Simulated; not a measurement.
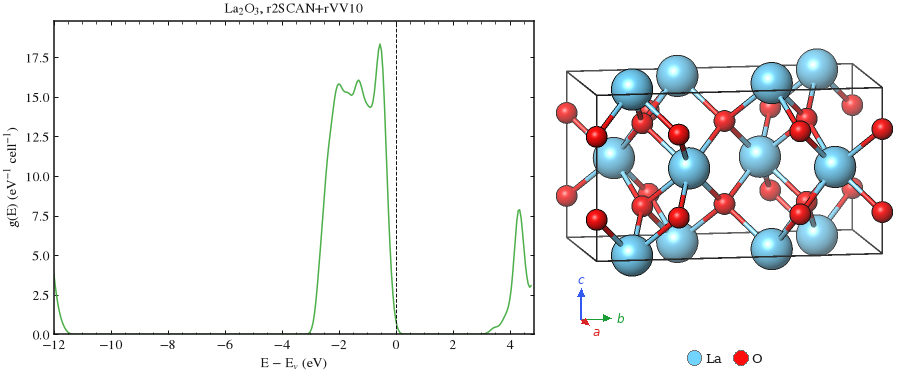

Density of states, beside the structure. Energies are counted from the top of the valence band. The curve is built from the levels of the k mesh with Gaussians 0.3 eV wide, which also blur the band edges.

Structure: La₂O₃, space group Ibam (No. 72), 10 atoms in the cell, Al2S3-9 type type; a = 6.71 Å, b = 6.71 Å, c = 6.03 Å, α = 116.67°, β = 116.67°, γ = 52.37°.

Computed with an electronic-structure code: DFT, r2SCAN+rVV10, plane waves, PAW, no spin polarisation, 6×6×6 k mesh, 500 eV cutoff.

Q: Metal or insulator, going by the density of states?

A: There is a gap; over the k points computed it is 3.19 eV (indirect; the smallest direct gap is 3.54 eV).

Q: How wide is the upper valence band?

A: The upper group of valence states starts about 2.8 eV under the valence-band top, with a gap beneath it; it holds about 36 electrons a cell.

Timing: the r2SCAN+rVV10 single point behind this (10 atoms in its input) took 82 s on 4 threads of Arm Neoverse N1, with a peak memory of 1.6 GiB. The host was shared, and the program was a development build.
